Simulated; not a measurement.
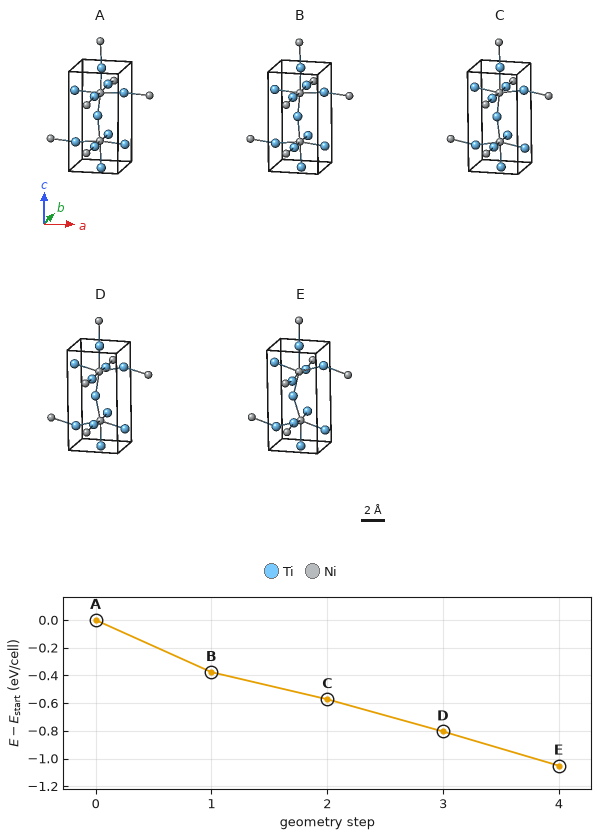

Frames of a relaxation of crystalline Ti3Ni (a generated structure, set up in P1) (coarse preliminary run), marked on the history of the run. The picture is a ball-and-stick view of the cell of the calculation, seen slightly off an axis.

Method: DFT PBE, scalar-relativistic, plane waves, PAW. Settings: plane-wave cutoff 420 eV; k-point mesh 6 × 6 × 4; occupations gaussian; smearing width 0.2 eV; no spin polarisation; cell and atoms relaxed; force threshold 0.025 eV/Å; at most 60 steps.

Q: What happens along the run?

A: The run was cut off at its time limit before it had confirmed the relaxation, so the last structure need not be the relaxed one. The atom that moves furthest relative to the cell is a Ti atom (0.65 Å along [1 0 2]). By element the largest moves are Ti 0.65 Å, Ni 0.14 Å. The drawn cell changes as follows: a 4.550 → 4.515 Å (−0.8 %), b 4.621 → 4.567 Å (−1.2 %), c 9.157 → 9.192 Å (+0.4 %), α 89.3° → 90.1°, β 89.2° → 91.3°, γ 89.6° → 89.0°; the volume changes by −1.6 %. Among the contacts that change: Ti–Ti 3.007 → 3.488 Å, Ti–Ti 3.239 → 2.760 Å, Ti–Ti 3.252 → 2.774 Å, Ti–Ti 3.253 → 2.799 Å. Among the angles between lasting bonds that change: Ni–Ti–Ni 173.8° → 144.5°, Ti–Ni–Ti 173.8° → 144.5°, Ti–Ni–Ti 98.8° → 125.5°. The space group stays P1 (No. 1). The energy falls by 1.052 eV per cell of the calculation in 4 geometry steps. Largest force component: 1.8 eV/Å at the start, 0.72 eV/Å at the end. The pressure goes from 1.23 to −1.34 GPa. From step 0 to 1: Ti atoms move most (0.14 Å), volume −0.3 %, energy −0.376 eV per cell of the calculation. From step 1 to 2: a Ti atom moves most (0.20 Å), volume −0.3 %, energy −0.196 eV per cell of the calculation. From step 2 to 3: a Ti atom moves most (0.19 Å), volume −0.2 %, energy −0.233 eV per cell of the calculation. From step 3 to 4: Ti atoms move most (0.20 Å), volume −0.8 %, energy −0.247 eV per cell of the calculation.

| step | E − E(0), meV/atom | largest force component, eV/Å | pressure, GPa | volume, Å³/atom |
| --- | --- | --- | --- | --- |
| 0 | 0.00 | 1.7817 | 1.23 | 24.062 |
| 1 | -47.00 | 0.7141 | 0.66 | 23.994 |
| 2 | -71.50 | 0.3809 | 0.38 | 23.932 |
| 3 | -100.59 | 0.4227 | -0.46 | 23.880 |
| 4 | -131.45 | 0.7181 | -1.34 | 23.686 |

Run time: the PBE cell relaxation behind this (8 atoms in its input) was stopped at its time limit after 9.6 min of wall time on one thread of Arm Neoverse V2, with a peak memory of 0.89 GiB. The command was `dft run input.yaml --threads 1 --pin off --max-ram 2560MiB --backend cpu --events-out ev --progress --plain --runs-dir out`. The host was shared, and the program was a development build.
